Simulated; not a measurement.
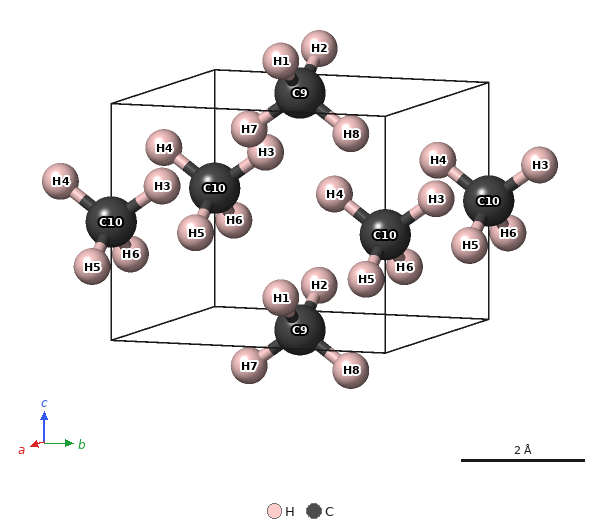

*The input geometry (ball-and-stick view of the cell of the calculation, seen slightly off an axis; atoms are numbered from 1 in the order of the input). An atom can appear more than once, as a periodic image.*

Near neighbours in the periodic cell (some may lie outside the picture): H has 1 C at 1.09 Å; C has 4 H at 1.09 Å.

# Band-structure calculation of CH4

- system: CH4 (10 atoms in the cell)
- method: DFT, r2SCAN+rVV10, plane waves, PAW, no spin polarisation

The structure was built on a prototype by a generator. The geometry comes from this level: r2scan-rvv10. Figures and captions count atoms from 1; the log counts them from 0 in places.

## The program's output
```
scf.n_extra_bands = 6 over 8 filled bands (N_el = 16.0): the run solves 14 bands
Engine: dft, aarch64-unknown-linux-gnu
Pseudopotentials: kind: paw
Pseudopotential: H, paw, valence charge 1, recommended cutoff 500 eV (meta_gga), H.paw
Pseudopotential: C, paw, valence charge 4, recommended cutoff 500 eV (meta_gga), C.paw
Functional definition: r2SCAN+rVV10
  parameter k0 = 0.174
  parameter k1 = 0.065
  parameter a1 = 4.9479
  exchange = r2scan_x(k0 = k0, k1 = k1, a1 = a1)
  correlation = r2scan_c + rvv10(11.95, 0.0093)
Crystal: 10 atoms, lattice volume = 89.153 Å³
Basis set: ecut = 500 eV, 2271 PW (Γ), exchange–correlation on 160×160×128 points (64 copies of the dense FFT grid, shifted against one another)
Bands: 14, of which v1, the nominal top of the filled ones, is band 8 counted from 1 (7 counted from 0)
Symmetry: 8 space group operations
Space group: Ccce (ITA 68), of the structure as read, at distance tolerance 4.5e-5 Å
k-points: 65 of 288
Non-local potential: H, projectors of the file, l = 0: 2, l = 1: 1
Non-local potential: C, projectors of the file, l = 0: 2, l = 1: 2, l = 2: 1
PAW form: soft (Blöchl's): semilocal exchange-correlation on the pseudo side does not see the compensation charge
rVV10 density: all electrons in the spheres
PAW frozen core: C, regenerated for the run's functional (the file was generated under x = pbe(κ = 0.804, μ = 0.2195149727645171), c = pbe(β = 0.06672455060314922))
PAW one-centre angular grid: H, 302 points (default); XC on 160 Gauss nodes
PAW one-centre angular grid: C, 302 points (default); XC on 239 of its mesh's 2573 points in the sphere
Initial density: superposition of atomic densities (neutral atoms: chi_scale 0, normalization atom), corrected by the library's trained network
Initial wavefunctions: pseudopotential atomic-orbital guess
Functional: x = r2scan, c = r2scan + rvv10(b = 11.95, C = 0.0093); τ floored in thin density (d = 2e-4 eV/Å³)
SCF iter   1: F=—  HF=-633.007236 eV  |F-HF|=—  |Δ(HF+E_count)|=         —  Δρ=3.91e-3  dr2=6.73e-3  dr2_τ=5.10e-1  ethr=1.77e-3  ⟨swp⟩=6.7  Hψ=6013  notcnv=0
preconditioner: auto → none  [insulator: Δε(μ)=8.112 eV  Ē_g=14.518 eV  σ=0.030 eV  W_gap=1.00  n_scr=10 (ndim 8)  ℏωp=15.7 eV  f_vac=0.010  D(μ)=0.00/eV (n_scr^D=0)  ε∞_Penn≈2.2]
SCF iter   2: F=—  HF=-632.777879 eV  |F-HF|=—  |Δ(HF+E_count)|=   2.29e-1  Δρ=2.18e-3  dr2=1.87e-3  dr2_τ=1.29e-4  ethr=4.21e-5  ⟨swp⟩=3.1  Hψ=2532  notcnv=0  defer=115
SCF iter   3: F=—  HF=-632.777337 eV  |F-HF|=—  |Δ(HF+E_count)|=   5.42e-4  Δρ=8.53e-4  dr2=5.21e-4  dr2_τ=3.29e-5  ethr=1.17e-5  ⟨swp⟩=2.0  Hψ=1576  notcnv=0  defer=115
SCF iter   4: F=—  HF=-632.777276 eV  |F-HF|=—  |Δ(HF+E_count)|=   6.13e-5  Δρ=3.01e-4  dr2=9.86e-5  dr2_τ=1.33e-5  ethr=3.26e-6  ⟨swp⟩=2.0  Hψ=1575  notcnv=0  defer=115
SCF iter   5: F=—  HF=-632.777247 eV  |F-HF|=—  |Δ(HF+E_count)|=   2.89e-5  Δρ=9.84e-5  dr2=1.13e-5  dr2_τ=1.12e-7  ethr=6.16e-7  ⟨swp⟩=2.4  Hψ=1249  notcnv=0  defer=115
SCF iter   6: F=—  HF=-632.777244 eV  |F-HF|=—  |Δ(HF+E_count)|=   3.51e-6  Δρ=1.28e-5  dr2=1.31e-7  dr2_τ=8.09e-9  ethr=7.09e-8  ⟨swp⟩=2.0  Hψ=1262  notcnv=0  defer=115
SCF iter   7: F=-632.777244 eV  HF=-632.777244 eV  |F-HF|=1.43e-8  |Δ(HF+E_count)|=   1.02e-8  Δρ=6.87e-6  dr2=3.20e-8  dr2_τ=3.13e-9  ethr=6.25e-10  ⟨swp⟩=13.5  Hψ=6827  notcnv=0
SCF 1 converged in 7 iterations: F = -632.777244 eV  dr2 = 3.20e-8
  greatest PAW one-centre occupation: 0.672 electrons in one spin orbital (limit 2), on the C atom at site 9 (counted from 0), in its partial waves of l = 0
NSCF: frozen V_eff on 9 k-points
SCF converged after 7 iterations
Free energy (F): -632.777244 eV
Harris-Foulkes:  -632.777244 eV  (|F-HF|=1.43e-8)
Internal energy: -632.777244 eV  (E = F + TS)
E sigma→0 (E₀):  -632.777244 eV
Fermi energy:    -1.457766 eV
--- Per-component energies (eV) ---
  E_band       = -133.504336
  E_kinetic    = 293.991512
  E_local      = -627.277146  (includes V_loc(G=0)·N_el)
  E_nonlocal   = 67.436227
  E_hartree    = 186.644441
  E_xc         = -167.124291
  E_vxc        = -234.689296  (∫ρ·V_xc dr)
  E_paw        = -206.782820  (= ΣΔE_a)
  E_vpaw       = -20.079415  (= ΣTr[D̂ρ^β])
  E_aug_tail   = -0.002323  (compensation charges beyond the density's cutoff)
  E_vtau       = 13.831014  (kinetic-family band-sum trace: ∫τ·v_τ [+ j·A + Jᵃ·Aᵃ] dr)
  E_ewald      = -179.613297
  E_core_change = -0.049547  (= ΣΔE_core)
  E_smearing   = -0.000000  (= −TS)
  E_closure    = 0.000000  (closes the sum)
  Σ components = -632.777244   (vs F -632.777244, Δ=0.00e0)
--- Forces (eV/Å), atoms counted from 1 ---
  atom   1  H     -0.00009862     0.00013833     0.00014779
  atom   2  H      0.00009862    -0.00013833     0.00014779
  atom   3  H     -0.00009862    -0.00013833     0.00014779
  atom   4  H      0.00009862     0.00013833     0.00014779
  atom   5  H     -0.00009862     0.00013833    -0.00014779
  atom   6  H      0.00009862    -0.00013833    -0.00014779
  atom   7  H      0.00009862     0.00013833    -0.00014779
  atom   8  H     -0.00009862    -0.00013833    -0.00014779
  atom   9  C     -0.00000000     0.00000000    -0.00000000
  atom  10  C      0.00000000     0.00000000     0.00000000
  max |Σ_I F_I| component: 1.36e-19 eV/Å
--- Stress (GPa, compression-positive) ---
        0.006434       0.000000      -0.000000
        0.000000      -0.000648       0.000000
       -0.000000       0.000000      -0.004465
  P = ⅓ Tr σ = 0.0004 GPa (0.004 kbar)
--- Band table (eV; the first three rows and the last of 65) ---
  k-point 0: bands = ["-14.9703", "-14.2019", "-6.7405", "-6.7382", "-6.2227", "-5.7067", "-5.7041", "-5.6882", "2.6454", "3.7284", "6.5035", "9.0901", "9.0953", "9.5745"]
  k-point 1: bands = ["-14.9216", "-14.2048", "-6.7004", "-6.6982", "-6.3275", "-5.8254", "-5.7178", "-5.7153", "2.8280", "3.8985", "6.7294", "8.4024", "8.4059", "9.3883"]
  k-point 2: bands = ["-14.7878", "-14.2260", "-6.5943", "-6.5926", "-6.5571", "-6.1568", "-5.7531", "-5.7513", "3.3434", "4.3846", "6.9459", "7.3888", "7.3909", "8.4665"]
  k-point 64: bands = ["-14.3545", "-14.3545", "-6.6599", "-6.6599", "-6.3872", "-6.3872", "-6.3864", "-6.3864", "5.6976", "5.6976", "5.7017", "5.7017", "8.0611", "8.0611"]
```

## File bands.tsv
```
# k_distance	band_0	band_1	band_2	band_3	band_4	band_5	band_6	band_7	band_8	band_9	band_10	band_11	band_12	band_13
# fermi_ev = -1.457766
# lock_threshold_ev = 1e-6
# [0, 0, 0] at k_distance = 0.000000
# [-0.5, 0.5, 0] at k_distance = 0.928542
# [-0.4996687499, 0.5003312501, 0] at k_distance = 0.929158
# [0.4996687499, 0.4996687499, 0] at k_distance = 2.241879
# [0, 0, 0.5] at k_distance = 3.471587
# [0.4996687499, 0.4996687499, 0.5] at k_distance = 4.400129
# [-0.4996687499, 0.5003312501, 0.5] at k_distance = 5.712851
# [-0.5, 0.5, 0.5] at k_distance = 5.713467
# [0, 0.5, 0] at k_distance = 6.753357
# levels_relative_to = fermi_ev
# free_energy_ev = -632.777244
# largest_residual_norms_ev = 4.338e-4 3.775e-4 4.750e-4 4.889e-4 3.820e-4 4.299e-4 4.009e-4 4.049e-4 1.150e-3 1.259e-3 1.154e-3 1.158e-3 7.490e-4 1.809e-3
0.000000	-13.512581	-12.744163	-5.282763	-5.280425	-4.764897	-4.248941	-4.246308	-4.230448	4.103146	5.186135	7.961260	10.547914	10.553056	11.032258
0.928542	-13.076507	-13.074888	-5.790470	-5.789625	-4.407341	-4.405961	-4.191637	-4.189934	6.942396	6.942753	7.927290	7.931354	8.963409	8.963516
0.929158	-13.076507	-13.074888	-5.790469	-5.789625	-4.407340	-4.405961	-4.191637	-4.189936	6.942389	6.942756	7.927286	7.931360	8.963410	8.963519
2.241879	-13.076507	-13.074888	-5.790469	-5.789625	-4.407340	-4.405961	-4.191637	-4.189936	6.942389	6.942756	7.927286	7.931360	8.963410	8.963519
3.471587	-12.967362	-12.967362	-5.272236	-5.272236	-4.947838	-4.947838	-4.381770	-4.381770	6.625966	6.625966	7.508127	7.508127	7.927790	7.927790
4.400129	-12.896741	-12.896741	-5.202108	-5.202108	-4.929393	-4.929393	-4.928619	-4.928619	7.155398	7.155398	7.159426	7.159426	9.518912	9.518912
5.712851	-12.896741	-12.896741	-5.202108	-5.202108	-4.929393	-4.929393	-4.928619	-4.928619	7.155398	7.155398	7.159426	7.159426	9.518912	9.518912
5.713467	-12.896741	-12.896741	-5.202105	-5.202105	-4.929395	-4.929395	-4.928620	-4.928620	7.155399	7.155399	7.159428	7.159428	9.518912	9.518912
6.753357	-13.120883	-13.120883	-5.028009	-5.028009	-4.787108	-4.787108	-4.458276	-4.458276	5.969310	5.969310	8.536379	8.536379	10.451502	10.451502
```

## File rho_z.tsv
```
# z_ang	rho[e/angstrom^3]
# format = dft-planar-average/11
# lattice	3.381118529	-3.383360750	0.000000000
# lattice	3.381118529	3.383360750	0.000000000
# lattice	0.000000000	0.000000000	3.896693947
# sites	10
# site	1	4.008749035	-0.627637701	0.630415967
# site	1	2.753488024	0.627637701	0.630415967
# site	1	0.627630506	0.627637701	2.578762941
# site	1	6.134606553	-0.627637701	2.578762941
# site	1	0.627630506	-0.627637701	1.317931006
# site	1	6.134606553	0.627637701	1.317931006
# site	1	2.753488024	-0.627637701	3.266277980
# site	1	4.008749035	0.627637701	3.266277980
# site	6	3.381118529	0.000000000	0.000000000
# site	6	0.000000000	0.000000000	1.948346973
0.000000	1.923030e-1
0.121772	1.936712e-1
0.243543	1.962930e-1
0.365315	1.971650e-1
0.487087	1.938344e-1
0.608858	1.828190e-1
0.730630	1.632431e-1
0.852402	1.442134e-1
0.974173	1.366933e-1
1.095945	1.442134e-1
1.217717	1.632431e-1
1.339489	1.828190e-1
1.461260	1.938344e-1
1.583032	1.971650e-1
1.704804	1.962930e-1
1.826575	1.936712e-1
1.948347	1.923030e-1
2.070119	1.936712e-1
2.191890	1.962930e-1
2.313662	1.971650e-1
2.435434	1.938344e-1
2.557205	1.828190e-1
2.678977	1.632431e-1
2.800749	1.442134e-1
2.922520	1.366933e-1
3.044292	1.442134e-1
3.166064	1.632431e-1
3.287836	1.828190e-1
3.409607	1.938344e-1
3.531379	1.971650e-1
3.653151	1.962930e-1
3.774922	1.936712e-1
```

## File v_z.tsv
```
# z_ang	v_es[eV]	v_tot[eV]
# format = dft-planar-average/11
# xc	r2scan
# density_cutoff_ev	2500
# datasets	H=:simpson_from_first_knot:soft	C=:simpson_from_first_knot:soft:shift=0
# lattice	3.381118529	-3.383360750	0.000000000
# lattice	3.381118529	3.383360750	0.000000000
# lattice	0.000000000	0.000000000	3.896693947
# sites	10
# site	1	4.008749035	-0.627637701	0.630415967
# site	1	2.753488024	0.627637701	0.630415967
# site	1	0.627630506	0.627637701	2.578762941
# site	1	6.134606553	-0.627637701	2.578762941
# site	1	0.627630506	-0.627637701	1.317931006
# site	1	6.134606553	0.627637701	1.317931006
# site	1	2.753488024	-0.627637701	3.266277980
# site	1	4.008749035	0.627637701	3.266277980
# site	6	3.381118529	0.000000000	0.000000000
# site	6	0.000000000	0.000000000	1.948346973
0.000000	-5.166350e-1	-7.656227e0
0.121772	-3.715609e-1	-7.503456e0
0.243543	-1.234563e-1	-7.047613e0
0.365315	-2.518044e-2	-6.813927e0
0.487087	3.296207e-2	-6.992424e0
0.608858	1.672325e-1	-7.079512e0
0.730630	5.048109e-1	-6.852753e0
0.852402	9.852421e-1	-6.439827e0
0.974173	1.236941e0	-6.194164e0
1.095945	9.852421e-1	-6.439827e0
1.217717	5.048109e-1	-6.852753e0
1.339489	1.672325e-1	-7.079512e0
1.461260	3.296207e-2	-6.992424e0
1.583032	-2.518044e-2	-6.813927e0
1.704804	-1.234563e-1	-7.047613e0
1.826575	-3.715609e-1	-7.503456e0
1.948347	-5.166350e-1	-7.656227e0
2.070119	-3.715609e-1	-7.503456e0
2.191890	-1.234563e-1	-7.047613e0
2.313662	-2.518044e-2	-6.813927e0
2.435434	3.296207e-2	-6.992424e0
2.557205	1.672325e-1	-7.079512e0
2.678977	5.048109e-1	-6.852753e0
2.800749	9.852421e-1	-6.439827e0
2.922520	1.236941e0	-6.194164e0
3.044292	9.852421e-1	-6.439827e0
3.166064	5.048109e-1	-6.852753e0
3.287836	1.672325e-1	-7.079512e0
3.409607	3.296207e-2	-6.992424e0
3.531379	-2.518044e-2	-6.813927e0
3.653151	-1.234563e-1	-7.047613e0
3.774922	-3.715609e-1	-7.503456e0
```

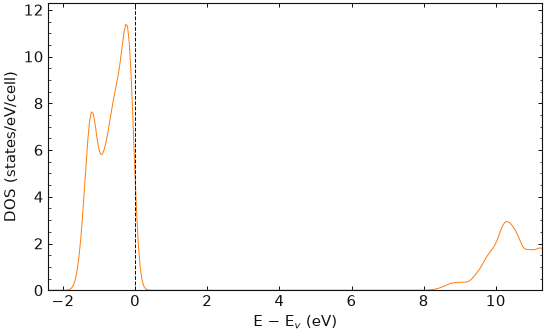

*Density of states (the curve is built from the levels of the k mesh with Gaussians 0.3 eV wide, which also blur the band edges), with energies from the valence-band top.*

There is a gap of 8.29 eV on the k-point mesh. Small ripples come from the finite k-point mesh.

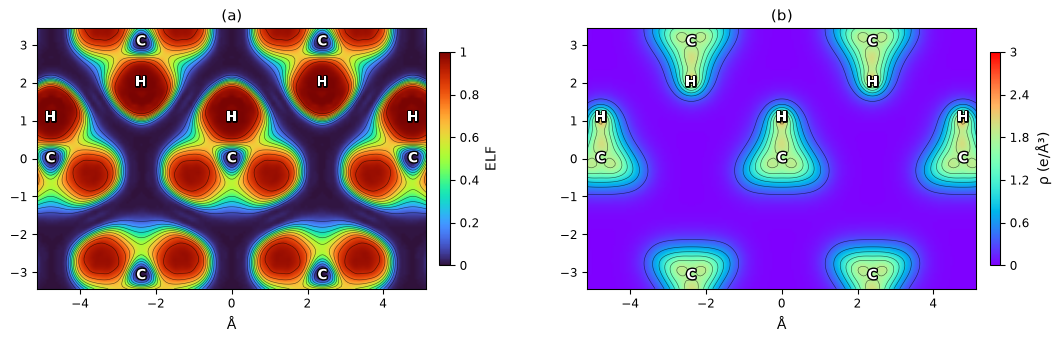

*(a) ELF; (b) valence pseudo-density on the (011) plane of the conventional cell.*

C–H (1.09 Å): ρ at the midpoint is about 2 e/Å³; the ELF climbs to about 1 towards the hydrogen, as it does in any bond to H (a covalent bond by its length). Away from the nuclei the density in this plane falls to 0.007 e/Å³ at its lowest. The plotted fields are those of the smooth pseudo-waves, so they aren't physical inside the PAW spheres.

This output came from the following input.

## Input file
```yaml
crystal:
  lattice:
    - [3.3811185292, -3.3833607497, 0.0]
    - [3.3811185292, 3.3833607497, 0.0]
    - [0.0, 0.0, 3.8966939469]
  atoms:
    - { symbol: H, position: [0.6855676232, 0.5000604464, 0.1617822636] }
    - { symbol: H, position: [0.3144323768, 0.4999395536, 0.1617822636] }
    - { symbol: H, position: [6.04464e-05, 0.1855676232, 0.6617822636] }
    - { symbol: H, position: [0.9999395536, 0.8144323768, 0.6617822636] }
    - { symbol: H, position: [0.1855676232, 6.04464e-05, 0.3382177364] }
    - { symbol: H, position: [0.8144323768, 0.9999395536, 0.3382177364] }
    - { symbol: H, position: [0.4999395536, 0.3144323768, 0.8382177364] }
    - { symbol: H, position: [0.5000604464, 0.6855676232, 0.8382177364] }
    - { symbol: C, position: [0.5, 0.5, 0.0] }
    - { symbol: C, position: [0.0, 0.0, 0.5] }
kpoints:
  mp_grid: { grid: [6, 6, 8] }
  band_path:
    path:
      - [0.0, 0.0, 0.0]
      - [-0.5, 0.5, 0.0]
      - [-0.4996687499, 0.5003312501, 0.0]
      - [0.4996687499, 0.4996687499, 0.0]
      - [0.0, 0.0, 0.5]
      - [0.4996687499, 0.4996687499, 0.5]
      - [-0.4996687499, 0.5003312501, 0.5]
      - [-0.5, 0.5, 0.5]
      - [0.0, 0.5, 0.0]
    npoints: 1
hamiltonian:
  xc: r2scan
  dispersion: rvv10
scf:
  occupations: { method: fermi_dirac, width: 0.03 }
  n_extra_bands: 6
output:
  forces: true
  stress: true
  eigenvalues: true
  write_density: true
  write_potential: true
  elf: true
  volumetric_format: npy
```

Run as:
```bash
dft run input.yaml --threads 4 --pin off --max-ram 4608MiB --backend cpu --events-out ev --progress --plain --runs-dir out
```

## Results in brief

| quantity | value |
| --- | --- |
| outcome | converged |
| space group (tolerance 0.01 Å) | P4₂/nmc (137) |
| electrons treated | 16 |
| free energy | −632.7772 eV |
| Fermi energy | −1.458 eV |
| gap on the k-point mesh | 8.29 eV |
| pressure | 0.00 GPa |
| largest force (length of the vector) | under 0.001 eV/Å |
| hardware | 4 threads of Arm Neoverse V2, 24 GiB of memory available, shared host |
| wall time | 5.5 s (CPU time 21 s) |
| peak memory | 0.64 GiB |
